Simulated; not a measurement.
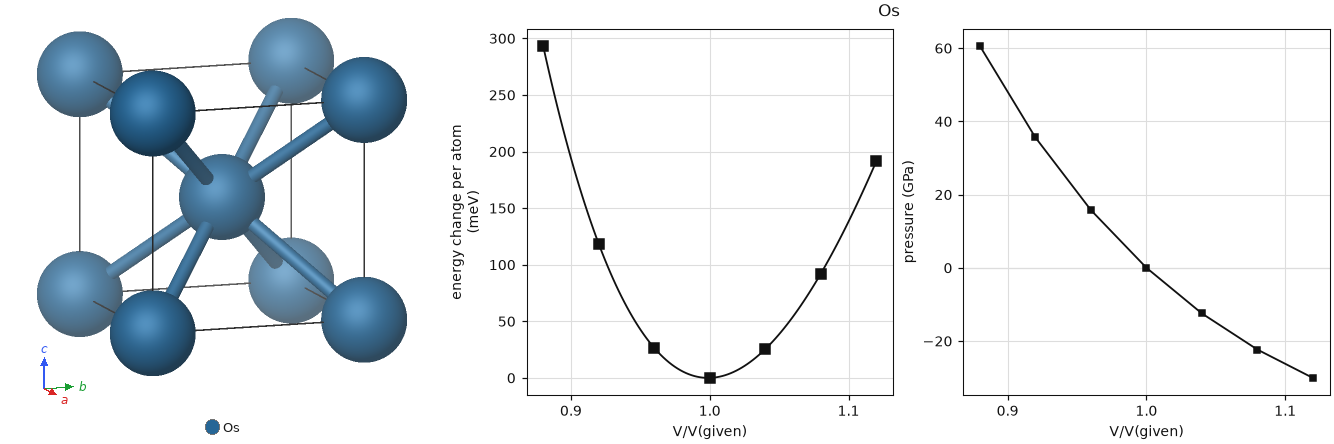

Method: plane-wave DFT, scalar-relativistic PAW made under PBE with cores redone for the functional, no dispersion; the given relaxed cell is scaled uniformly, energy at zero smearing counts from the unscaled cell, pressure at the given Fermi-Dirac smearing is positive in compression. Level: PBE, no spin polarisation.

wave cutoff 420 eV; smearing width 0.1 eV; k mesh 16×16×16.

Cell as given: a = 2.678 Å, b = 2.678 Å, c = 2.678 Å, α = 109.47°, β = 109.47°, γ = 109.47°; 1 atom.

**Figure.** Energy change per atom and pressure against V/V(given) for Os, space group Im-3m (No. 229). The conventional cell is drawn beside the plot.

V(given) is 14.79 Å³/atom.

A third-order Birch–Murnaghan fit gives V0 = 14.77 Å³/atom, B0 = 352 GPa and B′ = 4.8. The energy change per atom is 293 meV at V/V(given) 0.88 and 191 meV at 1.12; the lowest computed point is at V/V(given) 1.00 (0 meV). The pressure falls from 60.63 GPa at V/V(given) 0.88 to −30.07 GPa at 1.12, and changes sign near 1.00.

One of the inputs:
```
crystal:
  lattice:
    - [-1.5254283476, 1.5254283476, 1.5254283476]
    - [1.5254283476, -1.5254283476, 1.5254283476]
    - [1.5254283476, 1.5254283476, -1.5254283476]
  atoms:
    - { symbol: Os, position: [0.0, 0.0, 0.0] }
hamiltonian:
  xc: pbe
  pseudopotentials:
    kind: paw
    paw:
      Os: "pseudopotentials/Os.paw"
basis:
  ecutwfc: 420
  fft_grid_basis: typed
kpoints:
  mp_grid: { grid: [16, 16, 16], shift: [0, 0, 0] }
magnetization:
  spin_polarized: false
scf:
  occupations: { method: fermi_dirac, width: 0.1 }
  lower_state_search: "off"
output:
  stress: true
```

Command:
```bash
dft run input.yaml --threads 1 --pin off --max-ram 3584MiB --backend cpu --events-out ev --progress --plain --runs-dir out
```

Timing: 7 timed runs behind this (PBE equation of state) took 1.7 to 3.6 s of wall time each (median 2.6 s), on one thread of Intel Xeon Platinum 8259CL (Skylake/Cascade Lake). The hosts were shared with other jobs. The program was a development build.
